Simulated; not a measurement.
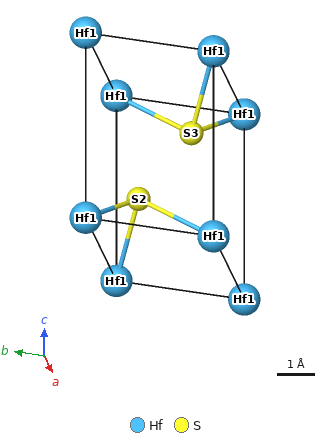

Figure 1. The input geometry (ball-and-stick view of the cell of the calculation, seen at an oblique angle; atoms are numbered from 1 in the order of the input). An atom can appear more than once, as a periodic image. Near neighbours in the periodic cell (some may lie outside the picture): Hf has 6 S at 2.54 Å; S has 3 Hf at 2.54 Å.

# Run report: HfS$_{2}$, band-structure calculation

The run: band-structure calculation of HfS$_{2}$ (P-3m1, 3 atoms in the cell). Method and program: DFT, r2SCAN with spin-orbit coupling, plane waves, PAW.

The structure was built on a prototype by a generator. The geometry comes from this level: r2scan-rvv10 (a point of a series of strains). It belongs to a series of runs on one base structure; here: uniaxial_z strain -2.0%. Figures and captions count atoms from 1; the log counts them from 0 in places.

The input:
```yaml
crystal:
  lattice:
    - [3.6302959585, 0.0, 0.0]
    - [-1.8151479792, 3.1439285233, 0.0]
    - [0.0, 0.0, 5.7607909876]
  atoms:
    - { symbol: Hf, position: [0.0, 0.0, 0.0] }
    - { symbol: S, position: [0.3333333333, 0.6666666667, 0.2489513415] }
    - { symbol: S, position: [0.6666666667, 0.3333333333, 0.7510486585] }
kpoints:
  mp_grid: { grid: [12, 12, 4] }
  band_path:
    path:
      - [0.0, 0.0, 0.0]
      - [0.5, 0.0, 0.0]
      - [0.3333333333, 0.3333333333, 0.0]
      - [0.0, 0.0, 0.5]
      - [0.5, 0.0, 0.5]
      - [0.3333333333, 0.3333333333, 0.5]
      - [0.0, 0.25, 0.25]
      - [-0.046875, 0.005208, 0.0]
      - [0.0, 0.5, 0.5]
    npoints: 1
hamiltonian:
  xc: r2scan
scf:
  occupations: { method: fermi_dirac, width: 0.02 }
  n_extra_bands: 8
magnetization:
  noncollinear: true
  spin_orbit: true
output:
  forces: true
  stress: true
  eigenvalues: true
  write_density: true
  write_potential: true
  elf: true
  volumetric_format: npy
```

Machine: 1 × NVIDIA H100 80GB HBM3, 2 threads of AMD EPYC (Zen 3), 144 GiB of memory available, shared host.

The program's output:
```
scf.n_extra_bands = 8 over 38 filled bands (N_el = 38.0): the run solves 46 bands
Engine: dft, x86_64-unknown-linux-gnu
Pseudopotentials: kind: paw_fr
Pseudopotential: Hf, paw_fr, valence charge 26, recommended cutoff 500 eV (meta_gga), Hf.paw#standard-fr
Pseudopotential: S, paw_fr, valence charge 6, recommended cutoff 500 eV (meta_gga), S.paw#standard-fr
Functional definition: r2SCAN
  parameter k0 = 0.174
  parameter k1 = 0.065
  parameter a1 = 4.9479
  exchange = r2scan_x(k0 = k0, k1 = k1, a1 = a1)
  correlation = r2scan_c
non-collinear run that drives no moment, with spin-orbit: no starting moment large enough to seed its density (crystal.atoms[].spin), no starting occupations that ask for one, no magnetisation constraint and no magnetic field, so the semilocal B_xc is pinned to zero
Crystal: 3 atoms, lattice volume = 65.750 Å³
Basis set: ecut = 500 eV, 1713 PW (Γ), exchange–correlation on 108×108×180 points (64 copies of the dense FFT grid, shifted against one another)
Bands: 46, of which v1, the nominal top of the filled ones, is band 38 counted from 1 (37 counted from 0)
Symmetry: 12 space group operations + 12 with time reversal
Magnetic group: BNS 164.86 (UNI 1316), of the structure as read, at distance tolerance 4.0e-5 Å
k-points: 69 of 576
Projection manifold: j_resolved (fully-relativistic pseudo-atomic orbitals)
Non-local potential: Hf, projectors of the file, l = 0: 3, l = 1: 4, l = 2: 4, l = 3: 6
Non-local potential: S, projectors of the file, l = 0: 2, l = 1: 4, l = 2: 4
PAW form: soft (Blöchl's): semilocal exchange-correlation on the pseudo side does not see the compensation charge
PAW frozen core: Hf, regenerated for the run's functional (the file was generated under x = pbe(κ = 0.804, μ = 0.2195149727645171), c = pbe(β = 0.06672455060314922))
PAW frozen core: S, regenerated for the run's functional (the file was generated under x = pbe(κ = 0.804, μ = 0.2195149727645171), c = pbe(β = 0.06672455060314922))
PAW one-centre angular grid: Hf, 974 points (default); XC on 224 Gauss nodes
PAW one-centre angular grid: S, 302 points (default); XC on 160 Gauss nodes
Initial density: superposition of atomic densities (chi_scale 0.1, normalization cell, long waves kept (reshape's long-wave potential 0.06 eV rms))
Initial wavefunctions: pseudopotential atomic-orbital guess
Functional: x = r2scan, c = r2scan; τ floored in thin density (d = 2e-4 eV/Å³)
SCF iter   1: F=—  HF=-17525.117400 eV  |F-HF|=—  |Δ(HF+E_count)|=         —  Δρ=5.95e-2  dr2=6.46e0  dr2_τ=3.14e-2  dr2_m=0.00e0 (ungated)  ethr=3.10e-3  |M|=0.00e0 ∫|m|=0.00e0 μB  |m|>n=0.0e0 m-floor=0.0e0 τ_xc=0.0e0  β_m=0.30  ⟨swp⟩=6.6  Hψ=7004  notcnv=0
preconditioner: auto → Resta (q_TF=auto, 2.490 Å⁻¹)  ε∞=4.9  [insulator: Δε(μ)=0.500 eV  Ē_g=12.777 eV  σ=0.020 eV  W_gap=1.00  n_scr=22 (ndim 8)  ℏωp=25.1 eV  f_vac=0.018  D(μ)=0.00/eV (n_scr^D=0)  ε∞_Penn≈4.9]
spin=Noncollinear: Resta preconditioning applied to the charge; magnetization (m_x, m_y, m_z) channels mix plain (no charge-response kernel on spin).
SCF iter   2: F=—  HF=-17524.246371 eV  |F-HF|=—  |Δ(HF+E_count)|=   8.71e-1  Δρ=3.55e-2  dr2=1.78e0  dr2_τ=8.28e-3  dr2_m=0.00e0 (ungated)  ethr=3.10e-3  |M|=0.00e0 ∫|m|=0.00e0 μB  |m|>n=0.0e0 m-floor=0.0e0 τ_xc=0.0e0  β_m=0.43  ⟨swp⟩=4.0  Hψ=3367  notcnv=0  defer=138
SCF iter   3: F=—  HF=-17523.956088 eV  |F-HF|=—  |Δ(HF+E_count)|=   2.90e-1  Δρ=1.51e-2  dr2=2.11e-1  dr2_τ=3.63e-3  dr2_m=0.00e0 (ungated)  ethr=3.10e-3  |M|=0.00e0 ∫|m|=0.00e0 μB  |m|>n=0.0e0 m-floor=0.0e0 τ_xc=0.0e0  β_m=0.51  ⟨swp⟩=2.7  Hψ=2206  notcnv=0  defer=138
SCF iter   4: F=—  HF=-17523.952034 eV  |F-HF|=—  |Δ(HF+E_count)|=   4.05e-3  Δρ=5.98e-3  dr2=2.34e-2  dr2_τ=3.12e-4  dr2_m=0.00e0 (ungated)  ethr=5.56e-4  |M|=0.00e0 ∫|m|=0.00e0 μB  |m|>n=0.0e0 m-floor=0.0e0 τ_xc=0.0e0  β_m=0.61  ⟨swp⟩=3.5  Hψ=2853  notcnv=0  defer=148
SCF iter   5: F=—  HF=-17523.955825 eV  |F-HF|=—  |Δ(HF+E_count)|=   3.79e-3  Δρ=1.75e-3  dr2=2.14e-3  dr2_τ=4.77e-5  dr2_m=0.00e0 (ungated)  ethr=6.15e-5  |M|=0.00e0 ∫|m|=0.00e0 μB  |m|>n=0.0e0 m-floor=0.0e0 τ_xc=0.0e0  β_m=0.70  ⟨swp⟩=2.0  Hψ=2775  notcnv=0  defer=148
SCF iter   6: F=—  HF=-17523.956208 eV  |F-HF|=—  |Δ(HF+E_count)|=   3.83e-4  Δρ=5.01e-4  dr2=2.55e-4  dr2_τ=5.52e-6  dr2_m=0.00e0 (ungated)  ethr=5.64e-6  |M|=0.00e0 ∫|m|=0.00e0 μB  |m|>n=0.0e0 m-floor=0.0e0 τ_xc=0.0e0  β_m=0.84  ⟨swp⟩=2.0  Hψ=2697  notcnv=0  defer=148
SCF iter   7: F=—  HF=-17523.956230 eV  |F-HF|=—  |Δ(HF+E_count)|=   2.23e-5  Δρ=1.35e-4  dr2=2.09e-5  dr2_τ=9.62e-8  dr2_m=0.00e0 (ungated)  ethr=6.71e-7  |M|=0.00e0 ∫|m|=0.00e0 μB  |m|>n=0.0e0 m-floor=0.0e0 τ_xc=0.0e0  β_m=0.92  ⟨swp⟩=2.0  Hψ=2824  notcnv=0  defer=148
SCF iter   8: F=—  HF=-17523.956167 eV  |F-HF|=—  |Δ(HF+E_count)|=   6.30e-5  Δρ=2.79e-5  dr2=6.40e-7  dr2_τ=1.72e-8  dr2_m=0.00e0 (ungated)  ethr=5.51e-8  |M|=0.00e0 ∫|m|=0.00e0 μB  |m|>n=0.0e0 m-floor=0.0e0 τ_xc=0.0e0  β_m=0.96  ⟨swp⟩=2.0  Hψ=2564  notcnv=0  defer=148
SCF iter   9: F=-17523.956167 eV  HF=-17523.956167 eV  |F-HF|=1.23e-8  |Δ(HF+E_count)|=   3.05e-7  Δρ=6.40e-6  dr2=3.22e-8  dr2_τ=1.04e-9  dr2_m=0.00e0 (ungated)  ethr=2.63e-10  |M|=0.00e0 ∫|m|=0.00e0 μB  |m|>n=0.0e0 m-floor=0.0e0 τ_xc=0.0e0  ⟨swp⟩=17.3  Hψ=15963  notcnv=0
SCF 1 converged in 9 iterations: F = -17523.956167 eV  dr2 = 3.22e-8
  greatest PAW one-centre occupation: 0.998 electrons in one spin orbital (limit 2), on the Hf atom at site 0 (counted from 0), in its partial waves of l = 3
```

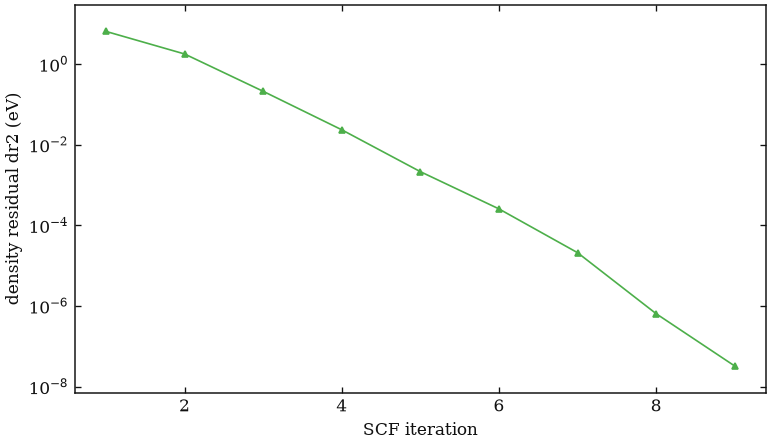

Figure 2. Convergence of the self-consistent field: density residual dr2 against the SCF iteration. The residual falls at every step.

```
NSCF: frozen V_eff on 9 k-points
SCF converged after 9 iterations
Magnetization: |M| = 0.0000 μB,  M = (+0.0000, +0.0000, +0.0000) μB
Absolute magnetization: 0.0000 μB (∫|m|)
  site 0: m = (+0.0000, +0.0000, +0.0000) μB, |m| = 0.0000 μB  (R = 1.05 Å)
  site 1: m = (+0.0000, +0.0000, +0.0000) μB, |m| = 0.0000 μB  (R = 1.05 Å)
  site 2: m = (+0.0000, +0.0000, +0.0000) μB, |m| = 0.0000 μB  (R = 1.05 Å)
Free energy (F): -17523.956167 eV
Harris-Foulkes:  -17523.956167 eV  (|F-HF|=1.23e-8)
Internal energy: -17523.956167 eV  (E = F + TS)
E sigma→0 (E₀):  -17523.956167 eV
Fermi energy:    9.891902 eV
--- Per-component energies (eV) ---
  E_band       = -222.680102
  E_kinetic    = 635.017915
  E_local      = -8047.575635  (includes V_loc(G=0)·N_el)
  E_nonlocal   = -1193.057096
  E_hartree    = 3713.958084
  E_xc         = -466.963676
  E_vxc        = -482.298614  (∫ρ·V_xc dr)
  E_paw        = -8143.647819  (= ΣΔE_a)
  E_vpaw       = 1414.264532  (= ΣTr[D̂ρ^β])
  E_aug_tail   = 0.000001  (compensation charges beyond the density's cutoff)
  E_vtau       = 23.055580  (kinetic-family band-sum trace: ∫τ·v_τ [+ j·A + Jᵃ·Aᵃ] dr)
  E_ewald      = -4021.786102
  E_core_change = 0.098161  (= ΣΔE_core)
  E_smearing   = -0.000000  (= −TS)
  E_closure    = 0.000000  (closes the sum)
  Σ components = -17523.956167   (vs F -17523.956167, Δ=0.00e0)
--- Forces (eV/Å), atoms counted from 1 ---
  atom   1  Hf    -0.00000000    -0.00000000     0.00000000
  atom   2  S      0.00000000    -0.00000000    -0.05164459
  atom   3  S     -0.00000000     0.00000000     0.05164459
  max |Σ_I F_I| component: 6.94e-18 eV/Å
--- Stress (GPa, compression-positive) ---
        1.030766       0.000000       0.000000
       -0.000000       1.030766       0.000000
        0.000000       0.000000       1.763766
  P = ⅓ Tr σ = 1.2751 GPa (12.751 kbar)
--- Band table (eV; the first three rows and the last of 69) ---
  k-point 0: bands = ["-54.5139", "-54.5139", "-28.1377", "-28.1377", "-20.4534", "-20.4534", "-20.3526", "-20.3526", "-4.6380", "-4.6380", "-3.9438", "-3.9438", "-3.8924", "-3.8924", "-3.8923", "-3.8923", "-2.8516", "-2.8516", "-2.1494", "-2.1494", "-2.1394", "-2.1394", "-2.1393", "-2.1393", "-2.0016", "-2.0016", "4.1634", "4.1634", "6.1215", "6.1215", "6.1541", "6.1541", "8.9086", "8.9086", "9.0704", "9.0704", "9.2725", "9.2725", "11.3539", "11.3539", "11.4000", "11.4000", "12.1746", "12.1746", "14.7925", "14.7925"]
  k-point 1: bands = ["-54.5139", "-54.5139", "-28.1378", "-28.1378", "-20.4536", "-20.4536", "-20.3526", "-20.3526", "-4.5126", "-4.5126", "-3.9505", "-3.9505", "-3.8924", "-3.8924", "-3.8923", "-3.8923", "-3.0315", "-3.0315", "-2.1495", "-2.1495", "-2.1396", "-2.1396", "-2.1393", "-2.1393", "-2.0430", "-2.0430", "4.6909", "4.6909", "6.1474", "6.1474", "6.1806", "6.1806", "8.3009", "8.3009", "8.8494", "8.8494", "8.9816", "8.9816", "11.3419", "11.3419", "11.3703", "11.3703", "12.3658", "12.3658", "15.0489", "15.0489"]
  k-point 2: bands = ["-54.5139", "-54.5139", "-28.1378", "-28.1378", "-20.4538", "-20.4538", "-20.3526", "-20.3526", "-4.3416", "-4.3416", "-3.9688", "-3.9688", "-3.8924", "-3.8924", "-3.8923", "-3.8923", "-3.2511", "-3.2511", "-2.1497", "-2.1497", "-2.1398", "-2.1398", "-2.1393", "-2.1393", "-2.0720", "-2.0720", "5.5206", "5.5206", "6.1742", "6.1742", "6.2082", "6.2082", "7.1843", "7.1843", "8.7616", "8.7616", "8.8950", "8.8950", "11.3203", "11.3203", "11.3404", "11.3404", "12.4515", "12.4515", "15.3342", "15.3342"]
  k-point 68: bands = ["-54.5060", "-54.5060", "-28.1788", "-28.1788", "-20.5351", "-20.5351", "-20.4705", "-20.4705", "-3.9265", "-3.9265", "-3.8993", "-3.8993", "-3.8945", "-3.8945", "-3.0838", "-3.0838", "-2.9258", "-2.9258", "-2.1449", "-2.1449", "-2.1405", "-2.1405", "-2.1106", "-2.1106", "-2.0689", "-2.0689", "5.1120", "5.1120", "5.3117", "5.3117", "5.3227", "5.3227", "6.7556", "6.7556", "7.2559", "7.2559", "7.2652", "7.2652", "12.2267", "12.2267", "12.7199", "12.7199", "12.9672", "12.9672", "15.7548", "15.7548"]
```

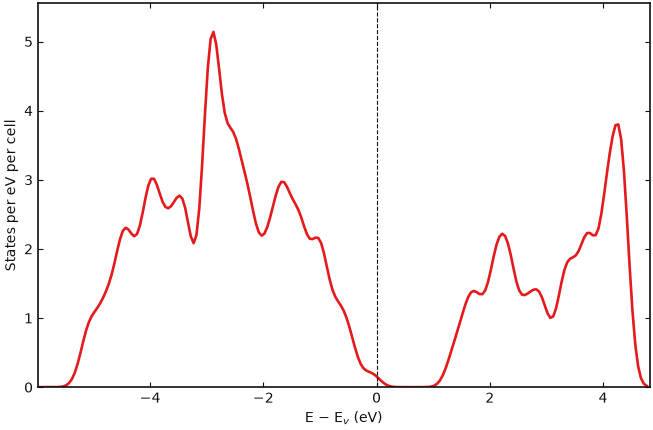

Figure 3. Density of states (the curve is built from the levels of the k mesh with Gaussians 0.3 eV wide, which also blur the band edges), with energies from the valence-band top. There is a gap of 1.23 eV on the k-point mesh. Small ripples come from the finite k-point mesh.

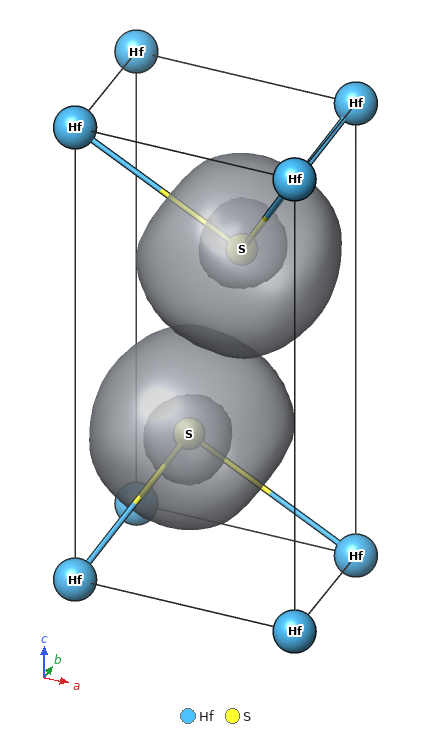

Figure 4. Isosurface of the ELF at 0.7 (grey), seen slightly off an axis. Only the valence region is drawn (cores and ρ < 0.01 e/Å³ removed). Sticks mark near contacts. The outline is the cell set on symmetry axes. Along the contacts the grid gives the following. Hf–S (2.54 Å): the ELF is about 0.40 at the midpoint. The plotted fields are those of the smooth pseudo-waves, so they aren't physical inside the PAW spheres.

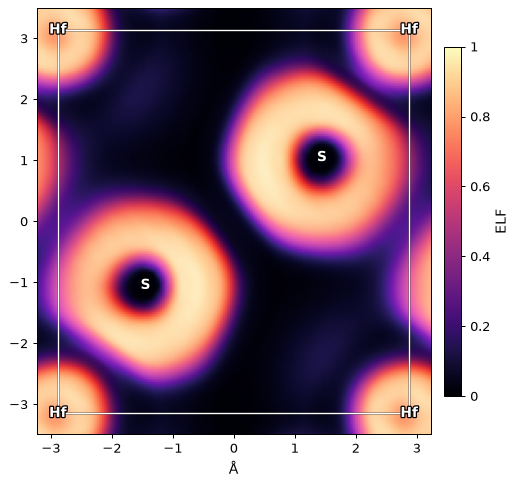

Figure 5. ELF on the (110) plane of the conventional cell. Atoms in the plane: Hf and S. Hf–S (2.54 Å): the ELF is about 0.40 at the midpoint. The strong features right at Hf lie inside the PAW spheres (semicore, d or f shells) and say nothing about bonding.

Key numbers:

```tsv
quantity	value
outcome	converged
space group (tolerance 0.01 Å)	P-3m1 (164)
electrons treated	38
free energy	−17523.9562 eV
Fermi energy	9.892 eV
gap on the k-point mesh	1.23 eV
net moment of the cell	0.00 μB
integrated absolute moment	0.00 μB
pressure	1.28 GPa
largest force (length of the vector)	0.052 eV/Å
wall time	60 s (CPU time 1.7 min)
peak memory	1.6 GiB
```
